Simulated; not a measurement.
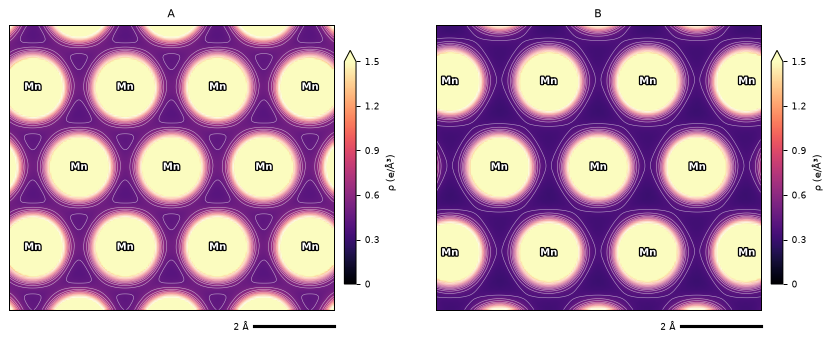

Mn. The valence charge density (pseudo) of two cells that differ in size, on the (001) plane of each (indices in the axes of the calculation cell), at one length scale and on one colour scale: B has 10.9 Å³ an atom and A 8.8.

These are results of DFT, LDA (PW92), plane waves (420 eV) with PAW, scalar-relativistic, not measurements.

The density is the valence pseudo-density of a PAW calculation; it isn't the true density close to the nuclei.

> What changes from the larger cell to the smaller?

From the larger cell to the smaller, Mn–Mn goes from 2.50 to 2.33 Å, and the density at its midpoint from 0.37 to 0.49 e/Å³; the pressure goes from −21 to 56 GPa.

Time and hardware: of two timed runs behind this (inputs of 2 atoms), the shorter took 8.2 s of wall time and the longer 9.6 s, on 2 threads (processor not recorded). The program was a development build.
